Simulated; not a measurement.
## Electronic structure of LiF in real space

The calculation's input:

```
crystal:
  lattice:
    - [3.0613013604, -0.0185233361, -0.008859801]
    - [-1.5466923599, 2.6185795547, 0.0139827561]
    - [-0.0284247249, 0.0353895374, 9.9061428034]
  atoms:
    - { symbol: Li, position: [-0.0107270168, -0.0336212642, 0.001044845] }
    - { symbol: Li, position: [0.358860141, 0.6630114185, 0.2433198694] }
    - { symbol: Li, position: [-0.0988682452, -0.0595662318, 0.5067381618] }
    - { symbol: Li, position: [0.6671837962, 0.3582910496, 0.7561682572] }
    - { symbol: F, position: [0.0347880497, 0.0313024538, 0.1835945009] }
    - { symbol: F, position: [0.4433677796, 0.6954978675, 0.4212834892] }
    - { symbol: F, position: [-0.0494906177, 0.0129481043, 0.6712796837] }
    - { symbol: F, position: [0.6407527488, 0.2835769229, 0.9287062783] }
kpoints:
  mp_grid: { grid: [6, 6, 2] }
hamiltonian:
  xc: pbesol
scf:
  occupations: { method: fermi_dirac, width: 0.05 }
relax:
  f_tol: 0.01
  cell: {}
  max_steps: 120
output:
  write_density: true
  write_potential: true
  elf: true
  volumetric_format: npy
```

Command:

```sh
dft run input.yaml --threads 4 --pin off --max-ram 4608MiB --backend cpu --events-out ev --progress --plain --runs-dir out
```

Below, planes, directions and counts refer to the conventional cell (a = 3.07 Å, b = 3.07 Å, c = 9.84 Å, α = 89.98°, β = 90.01°, γ = 120.06°).

The fields are those of the run's last geometry, not of the input's.

Space group P6₃mc (the run itself found P1); started from the 4H polytype prototype, which need not be the ambient phase; changed on purpose from its base cell (shaken).

These are results of DFT, PBEsol, plane waves, PAW, not measurements.

Core electrons are frozen (PAW), and the valence fields are smoothed inside the atomic spheres.

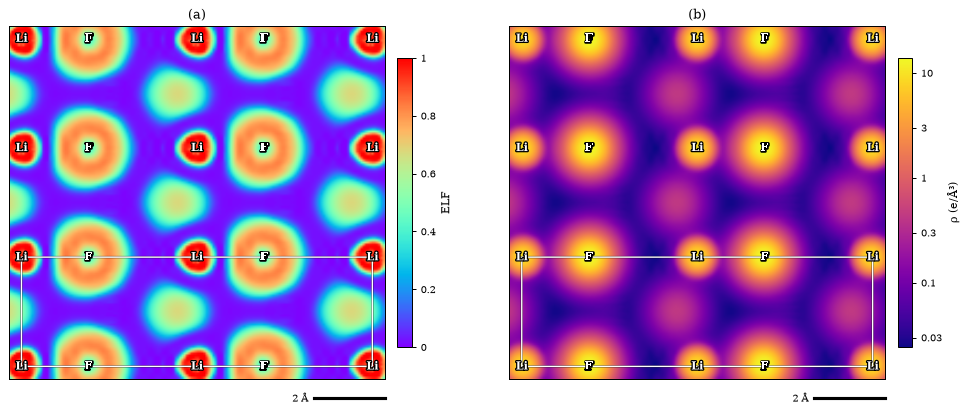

Figure 1. (a) ELF; (b) valence charge density (pseudo) on the (11̄0) plane of the conventional cell.

Q: What does the map show?

A: The section cuts through Li and F sites. Atoms just off the plane (Li, 0.9 Å away and F, 0.9 Å away) can leave unmarked features too. Li–F (1.88 Å): the density is about 0.4 e/Å³ at the midpoint; the ELF peaks at about 0.85 in the valence shell of F, 0.7 Å from its nucleus, and falls to about 0 next to Li: an ionic contact with no shared pair. Between the atoms the lowest density in this plane is 0.02 e/Å³. The features right at Li lie inside the PAW spheres, where the map follows smoothed inner orbitals and isn't to be read closely.

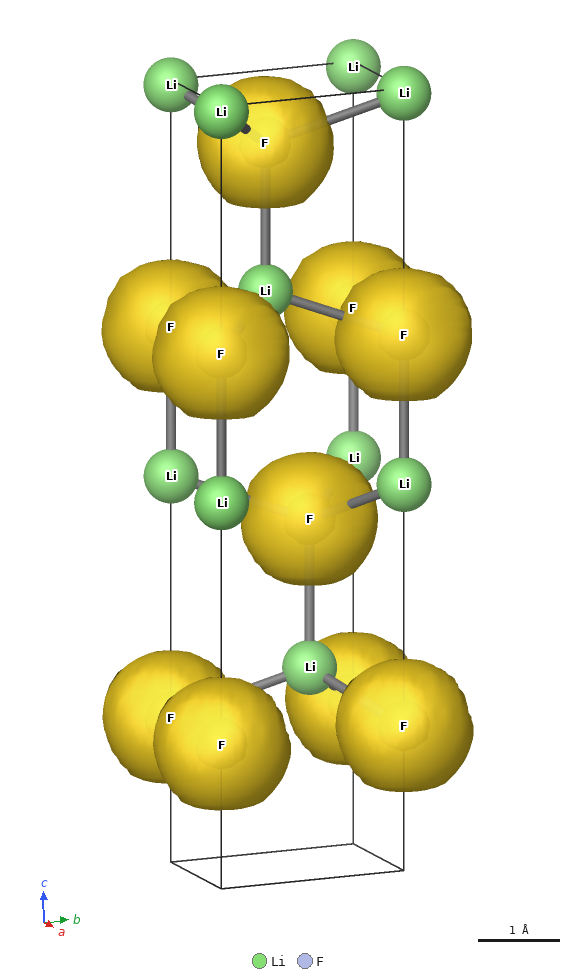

Figure 2. Isosurface of the electron localisation function at 0.7 (yellow), seen slightly off an axis. Only the valence region is drawn (cores and ρ < 0.01 e/Å³ removed). Sticks mark near contacts.

Q: Where are the electrons localised?

A: The surface consists of four regions wrapped around F (the valence shell of each), counted in one cell of 8 atoms. Any copies at cell faces, edges or corners count once. Profiles from the grid: Li–F (1.86 Å): the ELF peaks at about 0.85 in the valence shell of F, 0.6 Å from its nucleus, and falls to about 0 next to Li: an ionic contact with no shared pair.

Q: Metal or insulator at this level of theory?

A: It is gapped, with a Kohn–Sham gap of 7.7 eV on the k-point mesh (the band edges may lie off the mesh, which would make the gap smaller).

Timing: the PBEsol relaxation behind this (8 atoms in its input) needed 20 s on 4 threads of Arm Neoverse V1, with a peak memory of 0.4 GiB. The host was shared with other jobs. The program was a development build.
